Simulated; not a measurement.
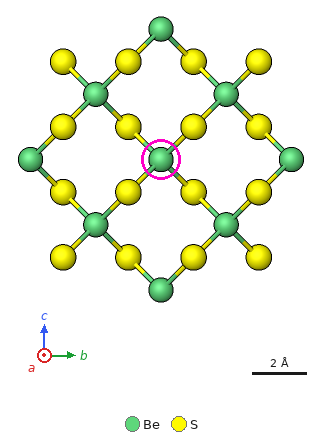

Perfect BeS. The picture is a ball-and-stick view of the atoms within 6.0 Å of one point, in a slice 4.2 Å thick across the line of sight, seen along the a axis.

Computed with an electronic-structure code, DFT, PBEsol, PAW, plane waves. Settings: plane-wave cutoff 420 eV; k-point mesh 1 × 1 × 1; mesh shifted by (0.25, 0.25, 0.25); collinear spin. Fermi-Dirac smearing of 0.01 eV. A uniform background neutralises the charged cell. The axes drawn are those of the host's conventional cell.

A beryllium atom is taken out (a vacancy) at the ringed place, in charge state −2. The supercell has 64 sites, and the atoms are relaxed at the host's cell.

Question: How do the neighbours respond?

Answer: Around the empty Be site the host had 4 S at 2.09 Å; after relaxation the nearest atoms are 4 S at 2.09 to 2.10 Å. Of the host's atoms, a beryllium atom moves furthest from its site, by 0.07 Å. The cell ends without a net magnetic moment.

The relaxed defect, seen from the same direction:

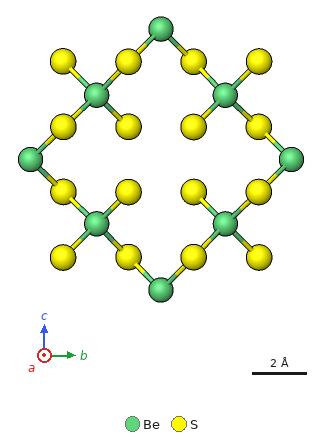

Limits of the set-up: the cell is charged, on a uniform background, and energies carry no finite-size correction.

Timing: the run behind this (63 atoms in its input, 3 SCF iterations) took 4.5 s of wall time on one NVIDIA GB300 GPU, with 8 threads of Arm Neoverse V2. Launch command: `dft run in.yaml --threads 8 --pin off --max-ram 118750MiB --runs-dir r --events-out ev --progress --plain --backend cuda --devices 0,`. The machine was shared with other jobs. The program was a development build.
